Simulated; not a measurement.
This input was run:

```
crystal:
  lattice:
    - [0.0, 1.960433, 1.960433]
    - [1.960433, 0.0, 1.960433]
    - [1.960433, 1.960433, 0.0]
  atoms:
    - { symbol: B, position: [0.0, 0.0, 0.0] }
    - { symbol: B, position: [0.25, 0.25, 0.25] }
  symmetry: { tolerance: 0.0003 }
kpoints:
  mp_grid: { grid: [11, 11, 11], shift: [0, 0, 0] }
  band_path:
    path:
      - [0.0, 0.0, 0.0]
      - [0.5, 0.0, 0.5]
      - [0.625, 0.25, 0.625]
      - [0.375, 0.375, 0.75]
      - [0.0, 0.0, 0.0]
      - [0.5, 0.5, 0.5]
      - [0.5, 0.25, 0.75]
      - [0.5, 0.0, 0.5]
    npoints: 8
magnetization:
  spin_polarized: false
scf:
  occupations: { method: methfessel_paxton, width: 0.0203 }
  lower_state_search: "off"
  max_iter: 200
hamiltonian:
  pseudopotentials: { kind: paw }
  xc: r2scan
basis:
  ecutwfc: 500
  fft_grid_basis: typed
output:
  forces: true
  stress: true
  eigenvalues: true
  bader: true
  populations: true
  elf: true
  write_potential: true
  volumetric_format: npy
  dos:
    e_range: [-12, 8]
    de: 0.05
    projected: { site_lists: { B: [B] } }
checkpoint:
  read: saved_state
```

Predict the main features of the band structure. The path is Γ–X–U–K–Γ–L–W–X.

A metal: 3 bands cross the Fermi level along this path. Bands cross the Fermi level on Γ–X, K–Γ, Γ–L and L–W, and not on X–U, U–K and W–X. At L the nearest levels lie 7.99 eV below and 1.99 eV above the Fermi level.

The structure was built from a prototype or by substitution, so it need not be a known phase. The cell is at 21 GPa in this functional.

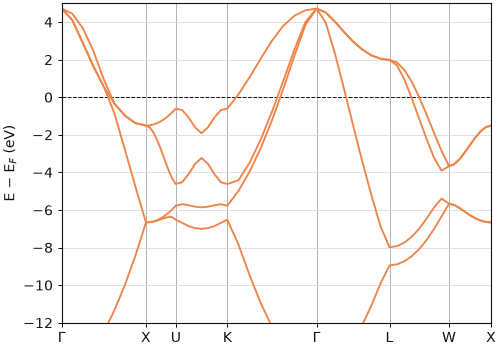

Band structure. Energies are counted from the Fermi level. The path runs straight from each named point to the next.

Simulated data, not a measurement (program: the program).

Run time: the run behind this (2 atoms in its input, 3 SCF iterations) needed 20 s of wall time on one thread (processor not recorded). The program was a development build.
